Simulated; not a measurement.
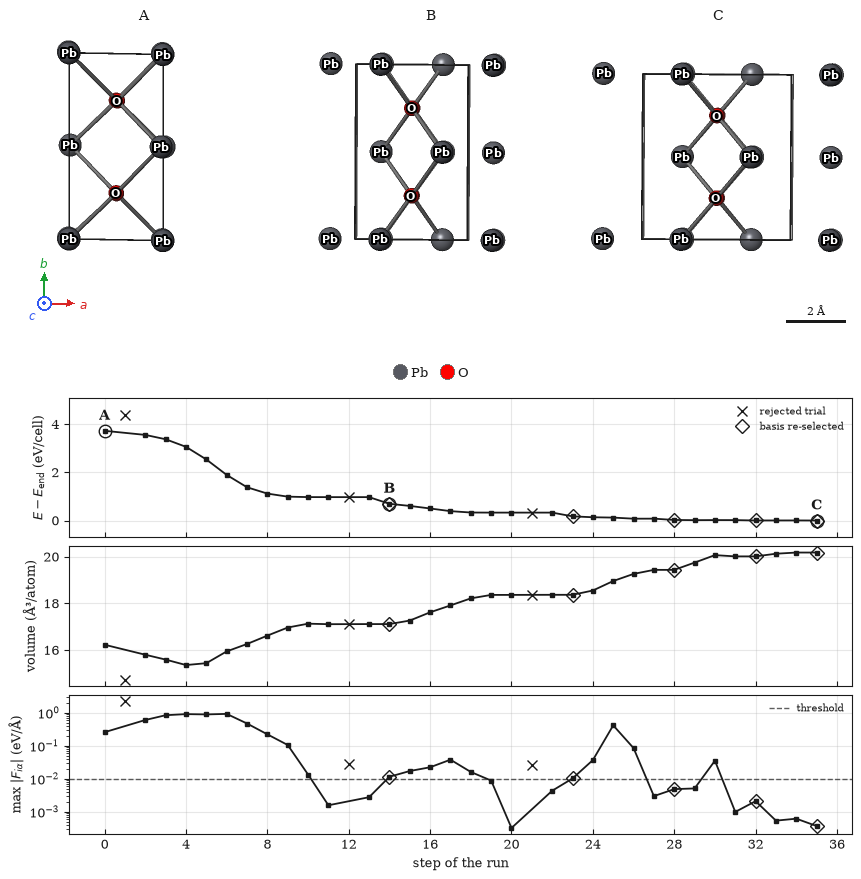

Frames of a relaxation of crystalline PbO (built on the CsCl type), marked on the history of the run. Style: ball-and-stick. Shown: the cell of the calculation, along the c axis.

Case: shaken.

All numbers below come from DFT, PBEsol, plane waves, PAW.

The input:
```yaml
crystal:
  lattice:
    - [3.2054283948, -0.0283828663, 0.0458427402]
    - [-0.0567657326, 6.3545487727, 0.0164232788]
    - [0.0916854803, 0.0164232788, 6.3752981602]
  atoms:
    - { symbol: Pb, position: [-0.0035473958, -0.0006380712, 0.0026949232] }
    - { symbol: O, position: [0.5002757473, 0.2477539285, 0.244660128] }
    - { symbol: Pb, position: [-0.0105865212, 0.0045823869, 0.4966053257] }
    - { symbol: O, position: [0.4984904773, 0.2516385765, 0.7514134865] }
    - { symbol: Pb, position: [-0.0230226952, 0.5032521455, -0.0002767079] }
    - { symbol: O, position: [0.5006593822, 0.748957154, 0.2428020869] }
    - { symbol: Pb, position: [0.0083368031, 0.5039709973, 0.4957382107] }
    - { symbol: O, position: [0.5105721542, 0.7467721864, 0.7555110596] }
kpoints:
  mp_grid: { grid: [6, 4, 4] }
hamiltonian:
  xc: pbesol
scf:
  occupations: { method: fermi_dirac, width: 0.05 }
relax:
  f_tol: 0.01
  cell: {}
  max_steps: 120
output:
  write_density: true
  write_potential: true
  elf: true
  volumetric_format: npy
```

Command:
```bash
dft run input.yaml --threads 2 --pin off --max-ram 2211MiB --backend cpu --events-out ev --progress --plain --runs-dir out
```

Question: Describe the path.

Answer: After 27 accepted moves (35 points after the start) the energy has fallen by 3.725 eV per cell of the calculation. Largest force component: 0.26 eV/Å at the start, 0.00037 eV/Å at the end. The pressure goes from −2.77 to 0.01 GPa. The line search rejected the trial steps at points 1, 12, 21 of the run, counted from 0. The SCF was repeated 5 times at an unchanged geometry on a basis and grid sized afresh for the cell, which shifted the energy by 0.277 eV per cell of the calculation at most. Pb1 moves most relative to the cell: 1.36 Å along +a. By element the largest moves are Pb 1.36 Å, O 0.08 Å. The volume changes by +24.4 %, with a 3.206 → 5.074 Å (+58.3 %), b 6.355 → 5.641 Å (−11.2 %), c 6.376 → 5.641 Å (−11.5 %), α 89.7° → 90.0°, β 88.4° → 90.0°, γ 91.0° → 90.0°. Near-neighbour distances that change, for instance: Pb1–O6 2.674 → 4.370 Å, O2–Pb3 2.718 → 4.370 Å, Pb5–O8 2.734 → 4.370 Å, Pb1–O8 2.750 → 4.372 Å. The space group (tolerance 0.01 Å) goes from P1 (No. 1) to P4/nmm (No. 129). The run took 18 min on 2 threads of Intel(R) Xeon(R) Processor @ 2.50GHz (Skylake/Cascade Lake) (shared host), peak memory 0.62 GiB. Energy changes below include the shifts from bases selected anew. From step 0 to 14: Pb1 moves most (0.87 Å), volume +5.5 %, energy −3.032 eV per cell of the calculation. From step 14 to 35: Pb atoms move most (0.21 Å), volume +17.9 %, energy −0.694 eV per cell of the calculation.
